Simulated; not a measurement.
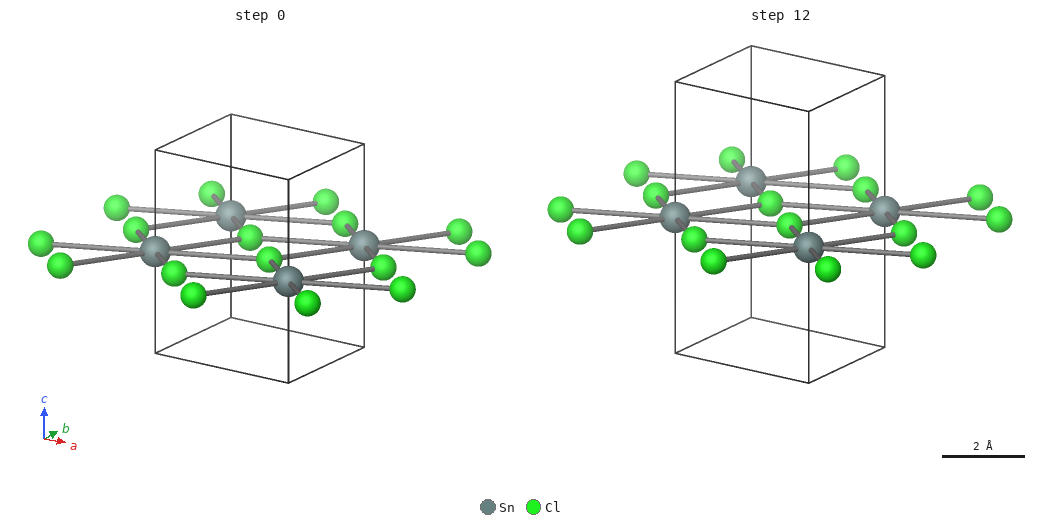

The structure of crystalline SnCl₂ (a generated structure, set up in P6/mmm) before (left) and after (right) a relaxation, at one scale.

The picture is a ball-and-stick view of the cell of the calculation, seen slightly off an axis.

All numbers below come from DFT PBE, scalar-relativistic, plane waves, PAW.

Input file:
```yaml
crystal:
  lattice:
    - [5.1802199055, 0.0, 0.0]
    - [-2.5901099527, 4.4862020353, 0.0]
    - [0.0, 0.0, 5.0609017368]
  atoms:
    - { symbol: Sn, position: [0.0, 0.0, 0.5] }
    - { symbol: Cl, position: [0.3333333333, 0.6666666667, 0.5] }
    - { symbol: Cl, position: [0.6666666667, 0.3333333333, 0.5] }
basis:
  ecutwfc: 420
kpoints:
  mp_grid: { grid: [6, 6, 6] }
hamiltonian:
  xc: pbe
scf:
  occupations: { method: gaussian, width: 0.02 }
output:
  forces: true
  stress: true
  eigenvalues: true
  write_density: true
  write_potential: true
  elf: true
  volumetric_format: npy
relax:
  adjacent_minimum: "off"
  f_tol: 0.01
  max_steps: 80
  cell: { stress_tol: 0.05 }
```

Launched with:
```bash
dft run input.yaml --threads 1 --pin off --max-ram 2560MiB --backend cpu --events-out ev --progress --plain --runs-dir out
```

Q: Summarise the run.

A: No atom moves by more than 0.005 Å relative to the cell. The volume changes by +34.3 %, with a = b 5.180 → 5.194 Å (+0.3 %), c 5.061 → 6.760 Å (+33.6 %). Near-neighbour distances that change, for instance: Sn1–Cl2 2.991 → 2.999 Å. The space group stays P6/mmm (No. 191). Over 10 accepted moves (12 points after the start) the energy falls by 32.5 meV per cell of the calculation. All forces vanish by symmetry, so only the cell relaxes. The pressure goes from 0.15 to 0.00 GPa. The SCF was repeated twice at an unchanged geometry on a basis and grid sized afresh for the cell, which shifted the energy by 3.6 meV per cell of the calculation at most. The run took 40 s on 1 thread of Intel(R) Xeon(R) Platinum 8488C (Sapphire Rapids), with other jobs on the host, peak memory 0.49 GiB.

Limits of the set-up: without a dispersion correction the spacing of layers or molecules that only dispersion holds together is unreliable.
